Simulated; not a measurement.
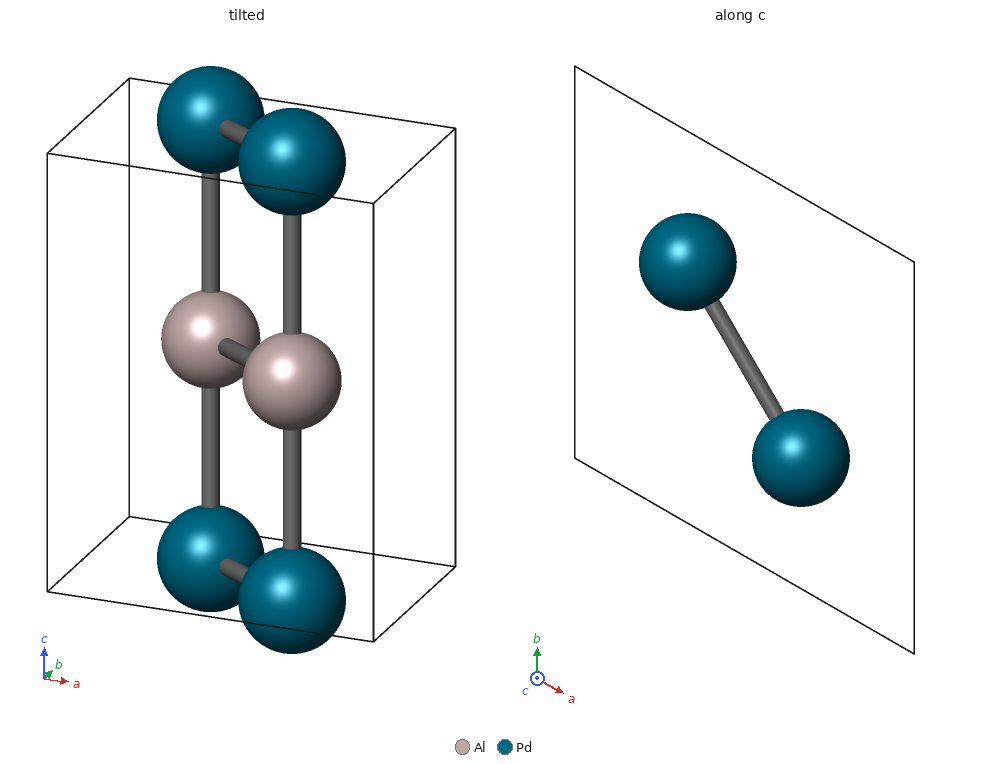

View slightly off an axis and along the c axis, drawn as a ball-and-stick model. The conventional unit cell is outlined; an atom on or near a face, edge or corner is repeated at each equivalent position. Cell: a = 4.66 Å, b = 4.66 Å, c = 4.81 Å, α = 90.00°, β = 90.00°, γ = 120.00°.

The model was built from a random cell made by a generator, so it need not be a real form of the compound. Earlier steps of the study may have refined or changed the cell and positions. The program was used for an electronic-structure calculation on it.

Question: Characterise what is shown.

Answer: Its composition is AlPd. The symmetry is that of P6/mmm (No. 191), on a primitive hexagonal lattice. The cell holds 4 atoms (2 Al, 2 Pd), Z = 2. Around each Al lie three Al and two Pd in a distorted trigonal bipyramidal arrangement (about 2.7 Å to Al, 2.4 Å to Pd). The Pd atoms are each bonded to three Pd and two Al in a distorted trigonal bipyramidal arrangement (about 2.7 Å to Pd, 2.4 Å to Al). The bonds build a three-dimensional framework.

Level of theory and settings: DFT PBE, scalar-relativistic, plane waves, PAW, cutoff 420 eV, k-points on a 12×12×10 grid, Gaussian smearing of 0.1 eV, no spin polarisation.

Question: Is it conducting or gapped at this level?

Answer: A metal: bands cross the Fermi level.

Question: What does a Bader analysis give?

Answer: Al +0.81 e; Pd -0.81 e.

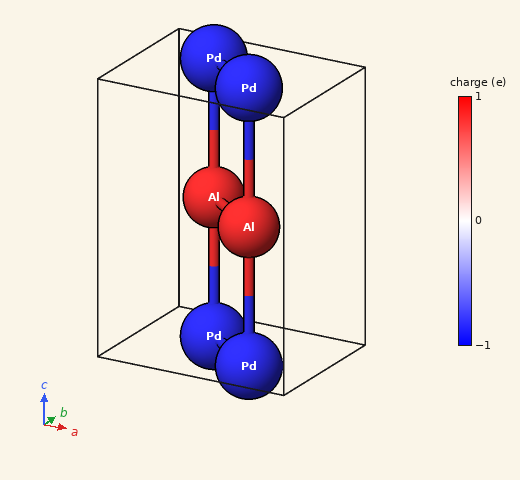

The atoms coloured by those charges. The run's cell of 4 atoms is drawn.

Question: Are forces and stress small enough to call this relaxed?

Answer: Yes. All forces vanish to within 0.01 eV/Å. The pressure is 0.0 GPa, close to zero.

Run time: the PBE single point behind this (4 atoms in its input) took 38 s of wall time on one thread of Intel Xeon 6975P-C (Granite Rapids), with a peak memory of 0.65 GiB. Launch command: `dft run input.yaml --threads 1 --pin off --max-ram 2560MiB --backend cpu --events-out ev --progress --plain --runs-dir out`. The host was shared with other jobs. The program was a development build.
